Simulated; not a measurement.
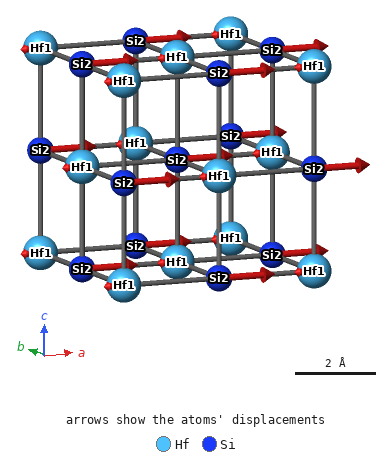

One vibrational mode of a crystal of HfSi (a generated structure) at a fixed volume at the zone centre. The red arrows are the displacements of the atoms (eigenvector over the root of the mass), of arbitrary overall length and sign. Style: ball-and-stick. Shown: the conventional cell (4 times the calculation's cell), slightly off an axis. Lengths and directions refer to the drawn axes.

Computed with DFT LDA, scalar-relativistic, plane waves, PAW. Set-up: plane-wave cutoff 420 eV; k-point mesh 10 × 10 × 10; occupations fermi dirac; smearing width 0.15 eV; no spin polarisation.

The frequencies depend somewhat on the k-mesh and the smearing.

Describe the mode and give its frequency.

Answer. This is the T₁u mode (triply degenerate; one member of the set is drawn) at 356 cm⁻¹, the only optical level, infrared-active by symmetry. The Si sublattice moves against the Hf sublattice, along a; it stretches short Hf–Si bonds (2.63 Å); the kinetic energy is shared as Si 86 %, Hf 14 %. In this calculation the crystal has no gap, so free carriers would screen its infrared response.

Run time: the LDA phonon run behind this took 10 s on 4 threads of virtual AMD Turin (Zen 5), with a peak memory of 0.58 GiB. Command: `dft run input.yaml --threads 4 --pin off --max-ram 12288MiB --backend cpu --events-out ev --progress --plain --runs-dir out`. The host was shared, so the time is rough. The program was a development build.
